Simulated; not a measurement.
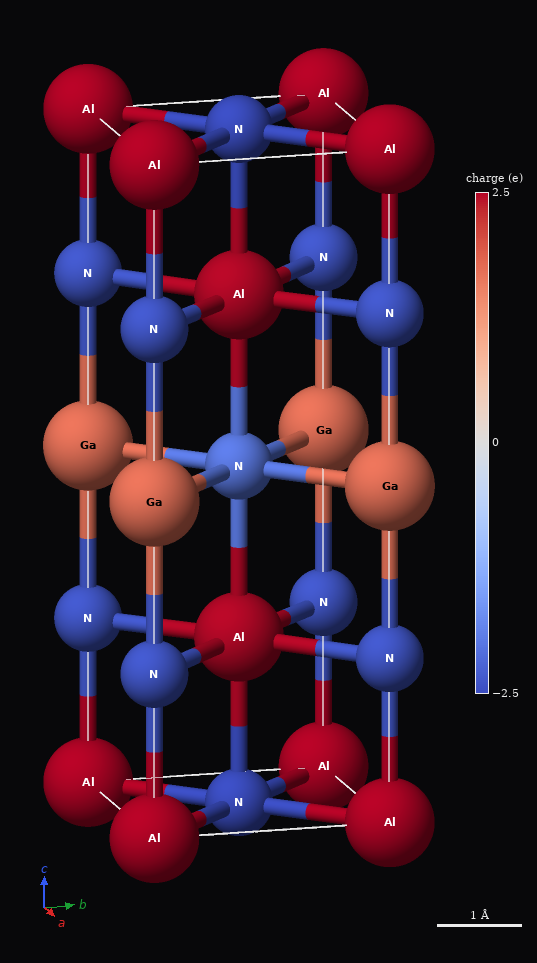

We look at a ball-and-stick model of the crystal slightly off an axis. The lines enclose the simulation cell; boundary atoms appear with their images. The atoms of this Al3GaN4 cell are coloured by their Bader charge.

Setup: DFT PBE, scalar-relativistic, plane waves, PAW; plane-wave cutoff 420 eV, k-point mesh 10×10×4, Gaussian smearing of 0.02 eV, no spin polarisation.

Summarise the charge transfer.

Most positive: Al; most negative: N. Charges: about Al +2.5 e; Ga +1.7 e; N -2.5 to -1.9 e.

The structure comes from a structure type filled with these elements by a generator (whether the compound takes this form wasn't checked). Earlier steps of the study may have refined or changed the cell and positions. A calculation with the program used it as input.

Timing: the PBE single point behind this (8 atoms in its input) needed 3.5 min of wall time on one thread of Intel Xeon at 2.5 GHz (Skylake/Cascade Lake), with a peak memory of 0.52 GiB. The host was shared with other jobs. The program was a development build.
